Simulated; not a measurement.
# What a change does: single-point calculation on Mn₃AlN

System: Mn₃AlN (5 atoms in the cell).
Method of run 1: DFT, PBE, dispersion d4, plane waves, PAW, no spin polarisation.

The structure is a generated one, with these elements put on the sites of a known structure type; it need not be a known phase. Text and figures count atoms from 1; the logs count them from 0 in places.

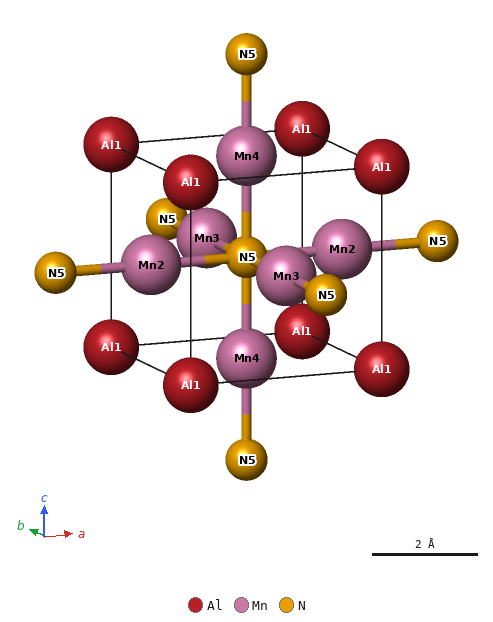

The structure as given in the input (ball-and-stick view of the cell of the calculation, seen slightly off an axis; bonded neighbours outside the cell are drawn too; atoms are numbered from 1 in the order of the input).

**Input, run 1**
```yaml
crystal:
  lattice:
    - [3.968884, 0.0, 0.0]
    - [0.0, 3.968884, 0.0]
    - [0.0, 0.0, 3.968884]
  atoms:
    - { symbol: Al, position: [0.0, 0.0, 0.0] }
    - { symbol: Mn, position: [0.0, 0.5, 0.5] }
    - { symbol: Mn, position: [0.5, 0.0, 0.5] }
    - { symbol: Mn, position: [0.5, 0.5, 0.0] }
    - { symbol: "N", position: [0.5, 0.5, 0.5] }
  symmetry: { tolerance: 0.0003 }
kpoints:
  mp_grid: { grid: [5, 5, 5], shift: [0, 0, 0] }
magnetization:
  spin_polarized: false
scf:
  occupations: { method: fermi_dirac }
  algorithm: density_mixing
hamiltonian:
  pseudopotentials: { kind: paw }
  xc: pbe
  dispersion: d4
basis:
  ecutwfc: 420
output:
  forces: true
  stress: true
  eigenvalues: true
  write_density: true
  write_potential: true
  elf: true
  volumetric_format: npy
```

Command:
```bash
dft run input.yaml --threads 1 --pin off --max-ram 2560MiB --backend cpu --events-out ev --progress --plain --runs-dir out
```

Hardware: 1 thread of an Arm (aarch64) CPU, shared host.

**Output, shortened to warnings, some set-up lines, iterations and results (run 1)**
```
Basis set: ecut = 420 eV, 1213 PW (Γ), exchange–correlation on 54×54×54 points (8 copies of the dense FFT grid, shifted against one another)
Symmetry: 48 space group operations
k-points: 10 of 125
Initial density: superposition of atomic densities (neutral atoms: chi_scale 0, normalization atom), corrected by the library's trained network
[...]
SCF iter   1: F=—  HF=-12620.216915 eV  |F-HF|=—  |Δ(HF+E_count)|=         —  Δρ=6.14e-3  dr2=5.81e-3  ethr=1.77e-3  ⟨swp⟩=5.5  Hψ=1098  notcnv=0
SCF iter   2: F=—  HF=-12620.216097 eV  |F-HF|=—  |Δ(HF+E_count)|=   8.18e-4  Δρ=2.18e-3  dr2=4.99e-4  ethr=1.10e-5  ⟨swp⟩=2.0  Hψ=627  notcnv=0
SCF iter   3: F=—  HF=-12620.216365 eV  |F-HF|=—  |Δ(HF+E_count)|=   2.68e-4  Δρ=9.00e-4  dr2=1.10e-4  ethr=9.42e-7  ⟨swp⟩=1.4  Hψ=391  notcnv=0
SCF iter   4: F=—  HF=-12620.216417 eV  |F-HF|=—  |Δ(HF+E_count)|=   5.23e-5  Δρ=1.96e-4  dr2=1.39e-5  ethr=2.08e-7  ⟨swp⟩=2.1  Hψ=413  notcnv=0
SCF iter   5: F=—  HF=-12620.216714 eV  |F-HF|=—  |Δ(HF+E_count)|=   2.96e-4  Δρ=5.87e-5  dr2=1.79e-6  ethr=2.62e-8  ⟨swp⟩=2.0  Hψ=452  notcnv=0
SCF iter   6: F=—  HF=-12620.216714 eV  |F-HF|=—  |Δ(HF+E_count)|=   1.77e-7  Δρ=1.39e-5  dr2=1.28e-7  ethr=3.39e-9  ⟨swp⟩=2.5  Hψ=513  notcnv=0
SCF iter   7: F=-12620.216714 eV  HF=-12620.216714 eV  |F-HF|=2.26e-9  |Δ(HF+E_count)|=   2.53e-8  Δρ=3.45e-6  dr2=4.42e-9  ethr=1.89e-10  ⟨swp⟩=7.1  Hψ=1939  notcnv=0
SCF 1 converged in 7 iterations: F = -12620.216714 eV  dr2 = 4.42e-9
SCF converged after 7 iterations
Free energy (F): -12620.216714 eV
Harris-Foulkes:  -12620.216714 eV  (|F-HF|=2.26e-9)
Internal energy: -12619.908515 eV  (E = F + TS)
E sigma→0 (E₀):  -12620.062614 eV
Entropy (-TS):   -0.308199 eV (-61.640 meV/atom)
Fermi energy:    13.375405 eV
--- Per-component energies (eV) ---
  E_band       = -736.091638
  E_kinetic    = 1066.741227
  E_local      = -6970.049007  (includes V_loc(G=0)·N_el)
  E_nonlocal   = 774.687426
  E_hartree    = 2924.058384
  E_xc         = -438.993157
  E_vxc        = -539.623349  (∫ρ·V_xc dr)
  E_paw        = -4491.658335  (= ΣΔE_a)
  E_vpaw       = -915.964365  (= ΣTr[D̂ρ^β])
  E_aug_tail   = 0.000063  (compensation charges beyond the density's cutoff)
  E_ewald      = -5483.120790
  E_disp       = -1.574327  (pairwise vdW)
  E_smearing   = -0.308199  (= −TS)
  E_closure    = -0.000000  (closes the sum)
  Σ components = -12620.216714   (vs F -12620.216714, Δ=0.00e0)
--- Forces (eV/Å), atoms counted from 1 ---
  atom   1  Al    -0.00000000     0.00000000    -0.00000000
  atom   2  Mn     0.00000000    -0.00000000    -0.00000000
  atom   3  Mn     0.00000000    -0.00000000     0.00000000
  atom   4  Mn     0.00000000     0.00000000    -0.00000000
  atom   5  N      0.00000000    -0.00000000    -0.00000000
  max |Σ_I F_I| component: 2.29e-28 eV/Å
--- Stress (GPa, compression-positive) ---
      -32.628253       0.000000       0.000000
       -0.000000     -32.628253       0.000000
       -0.000000       0.000000     -32.628253
  P = ⅓ Tr σ = -32.6283 GPa (-326.283 kbar)
```

For run 2 the input was changed thus:
```diff
-  algorithm: density_mixing
-  dispersion: d4
-  write_density: true
-  write_potential: true
-  elf: true
-  volumetric_format: npy
```

How does run 2 compare with run 1?

The total energies belong to different models, so their difference says nothing on which is more stable or more accurate. The pressure goes from −32.63 to −28.68 GPa. The dispersion correction adds attraction between all atoms, which pulls the cell inwards and lowers the pressure. The number of SCF iterations is the same.

**Output, shortened to warnings, some set-up lines, iterations and results (run 2)**
```
Basis set: ecut = 420 eV, 1213 PW (Γ), exchange–correlation on 54×54×54 points (8 copies of the dense FFT grid, shifted against one another)
Symmetry: 48 space group operations
k-points: 10 of 125
Initial density: superposition of atomic densities (neutral atoms: chi_scale 0, normalization atom), corrected by the library's trained network
[...]
SCF iter   1: F=—  HF=-12618.642588 eV  |F-HF|=—  |Δ(HF+E_count)|=         —  Δρ=6.14e-3  dr2=5.81e-3  ethr=1.77e-3  ⟨swp⟩=5.5  Hψ=1098  notcnv=0
SCF iter   2: F=—  HF=-12618.641770 eV  |F-HF|=—  |Δ(HF+E_count)|=   8.18e-4  Δρ=2.18e-3  dr2=4.99e-4  ethr=1.10e-5  ⟨swp⟩=2.0  Hψ=627  notcnv=0
SCF iter   3: F=—  HF=-12618.642038 eV  |F-HF|=—  |Δ(HF+E_count)|=   2.68e-4  Δρ=9.00e-4  dr2=1.10e-4  ethr=9.42e-7  ⟨swp⟩=1.4  Hψ=391  notcnv=0
SCF iter   4: F=—  HF=-12618.642090 eV  |F-HF|=—  |Δ(HF+E_count)|=   5.23e-5  Δρ=1.96e-4  dr2=1.39e-5  ethr=2.08e-7  ⟨swp⟩=2.1  Hψ=413  notcnv=0
SCF iter   5: F=—  HF=-12618.642387 eV  |F-HF|=—  |Δ(HF+E_count)|=   2.96e-4  Δρ=5.87e-5  dr2=1.79e-6  ethr=2.62e-8  ⟨swp⟩=2.0  Hψ=452  notcnv=0
SCF iter   6: F=—  HF=-12618.642387 eV  |F-HF|=—  |Δ(HF+E_count)|=   1.77e-7  Δρ=1.39e-5  dr2=1.28e-7  ethr=3.39e-9  ⟨swp⟩=2.5  Hψ=513  notcnv=0
SCF iter   7: F=-12618.642387 eV  HF=-12618.642387 eV  |F-HF|=2.26e-9  |Δ(HF+E_count)|=   2.54e-8  Δρ=3.45e-6  dr2=4.42e-9  ethr=1.89e-10  ⟨swp⟩=4.0  Hψ=1039  notcnv=0
SCF 1 converged in 7 iterations: F = -12618.642387 eV  dr2 = 4.42e-9
SCF converged after 7 iterations
Free energy (F): -12618.642387 eV
Harris-Foulkes:  -12618.642387 eV  (|F-HF|=2.26e-9)
Internal energy: -12618.334188 eV  (E = F + TS)
E sigma→0 (E₀):  -12618.488287 eV
Entropy (-TS):   -0.308199 eV (-61.640 meV/atom)
Fermi energy:    13.375405 eV
--- Per-component energies (eV) ---
  E_band       = -736.091638
  E_kinetic    = 1066.741227
  E_local      = -6970.048990  (includes V_loc(G=0)·N_el)
  E_nonlocal   = 774.687420
  E_hartree    = 2924.058371
  E_xc         = -438.993157
  E_vxc        = -539.623350  (∫ρ·V_xc dr)
  E_paw        = -4491.658332  (= ΣΔE_a)
  E_vpaw       = -915.964362  (= ΣTr[D̂ρ^β])
  E_aug_tail   = 0.000063  (compensation charges beyond the density's cutoff)
  E_ewald      = -5483.120790
  E_smearing   = -0.308199  (= −TS)
  E_closure    = 0.000000  (closes the sum)
  Σ components = -12618.642387   (vs F -12618.642387, Δ=0.00e0)
--- Forces (eV/Å), atoms counted from 1 ---
  atom   1  Al    -0.00000000     0.00000000    -0.00000000
  atom   2  Mn     0.00000000     0.00000000     0.00000000
  atom   3  Mn     0.00000000    -0.00000000     0.00000000
  atom   4  Mn    -0.00000000     0.00000000     0.00000000
  atom   5  N      0.00000000    -0.00000000    -0.00000000
  max |Σ_I F_I| component: 7.59e-29 eV/Å
--- Stress (GPa, compression-positive) ---
      -28.681381       0.000000       0.000000
       -0.000000     -28.681381       0.000000
        0.000000       0.000000     -28.681381
  P = ⅓ Tr σ = -28.6814 GPa (-286.814 kbar)
```

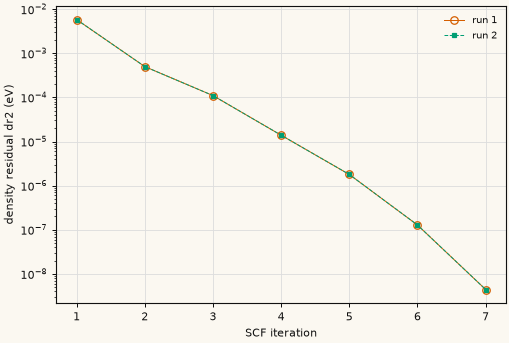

Convergence of the two runs: density residual dr2 against the SCF iteration. Run 1 takes 7 iterations in all, and run 2 takes 7.

**The two runs side by side**

| quantity | run 1 | run 2 |
| --- | --- | --- |
| outcome | converged | converged |
| free energy per atom (eV) | −2524.0433 | −2523.7285 |
| energy per atom, smearing taken to zero (eV) | −2524.0125 | −2523.6977 |
| pressure (GPa) | −32.63 | −28.68 |
| largest force (eV/Å) | 0.000 | 0.000 |
| SCF iterations | 7 | 7 |
| irreducible k-points | 10 | 10 |
| plane waves at Γ | 1213 | 1213 |
| wall time (shared host) | 2.5 s | 1.6 s |

For both runs: The run has no spin polarisation, so a magnetic state may lie lower. For run 1: The cell is under a tension of 33 GPa at this level, so it is not at its volume of zero pressure. For run 2: The cell is under a tension of 29 GPa at this level, so it is not at its volume of zero pressure.
